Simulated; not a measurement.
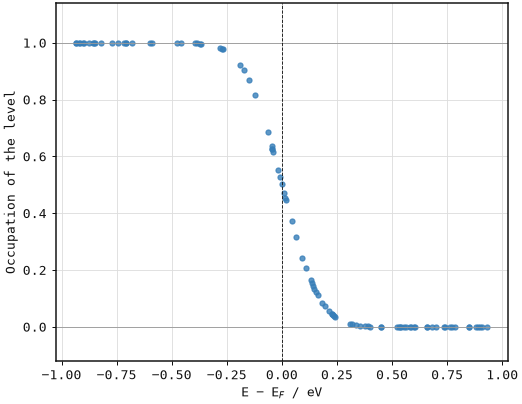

Occupations of the one-electron levels of the k mesh against their energy, from a run on H, space group P1 (No. 1), 8 atoms in the cell, with the program.

Q: Which smearing scheme was used (Fermi-Dirac, Gaussian, Methfessel-Paxton or cold), and about what width?

A: Gaussian smearing with a width of 0.19 eV. The occupations stay between 0 and 1 and die off fast, as an error function; the slope at the Fermi level is 1/(√π × width).

Q: Is that width safe?

A: It is wide: energies, forces and moments pick up smearing errors, and small gaps get partly filled, so it should be reduced or extrapolated to zero width.

The run behind this (8 atoms in its input) took 4.2 s on one thread of Intel Xeon 6975P-C (Granite Rapids), with a peak memory of 0.4 GiB. The host was shared with other jobs. The program was a development build.
